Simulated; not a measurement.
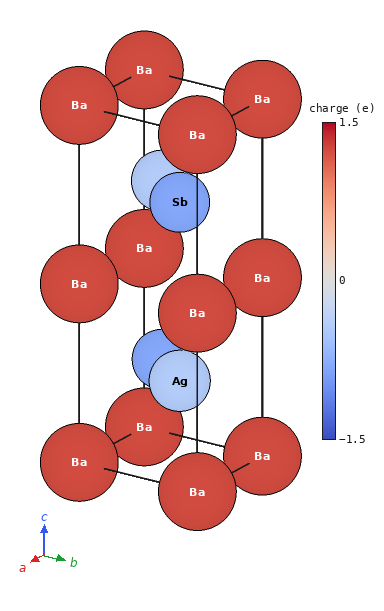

Structure drawing (spheres-only), viewed slightly off an axis. Lines trace the edges of the simulation cell. The atoms of this BaAgSb cell are coloured by their Bader charge.

The numbers come from an electronic-structure code, DFT, PAW plane waves, PBE, using plane-wave cutoff 420 eV, 8×8×4 k-mesh, Fermi-Dirac smearing of 0.1 eV, no spin polarisation.

> What charges do the elements carry?

Most positive: Ba; most negative: Sb. Charges: about Ba +1.2 e; Ag -0.4 e; Sb -0.8 e.

The structure is a generated cell, made by putting these elements into a known structure type (the compound may or may not exist in this form); no relaxation was done. It went into a calculation with the program.

At this level of theory the cell isn't at rest (compressed, at 6 GPa), so its distances can differ from those at equilibrium, the more so the softer the solid.

Run time: the run behind this (6 atoms in its input) needed 38 s of wall time on one thread (processor not recorded). The program was a development build.
